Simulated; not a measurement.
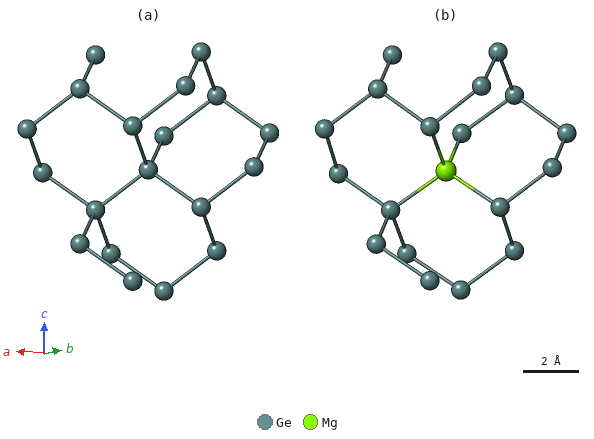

Left: perfect Ge. Right: the same region with one point defect, after relaxing the atoms in a supercell of 64 sites. The picture is a ball-and-stick view of the atoms within 5.4 Å of one point, in a slice 5.0 Å thick across the line of sight, seen from a free direction.

The calculation used an electronic-structure code, DFT, PBEsol, PAW, plane waves. (plane-wave cutoff 420 eV; k-point mesh 1 × 1 × 1; mesh shifted by (0.25, 0.25, 0.25); collinear spin) Fermi-Dirac smearing of 0.01 eV. A uniform background neutralises the charged cell. The axes drawn are those of the host's conventional cell.

### Which defect is it?

A germanium atom is replaced by magnesium.

The charge state of the cell is −1.

### What does the relaxation do around it?

In the host the Ge atom has 4 Ge at 2.46 Å; the Mg atom ends with 4 Ge at 2.50 to 2.55 Å. Of the host's atoms, a germanium atom moves furthest from its site, by 0.15 Å. The Mg atom itself moves about 0.10 Å from where it was put, the exact value depending on how a shift of the host is counted. The cell's net moment is 0.99 μB.

Limits of the set-up: the cell is charged, on a uniform background, and energies carry no finite-size correction.

The PBEsol relaxation behind this (64 atoms in its input) took 14 s (wall time) on one NVIDIA GB300 GPU, with 8 threads of Arm Neoverse V2. The command was `dft run in.yaml --threads 8 --pin off --max-ram 118750MiB --runs-dir r --events-out ev --progress --plain --backend cuda --devices 0,`. The machine was shared with other jobs. The program was a development build.
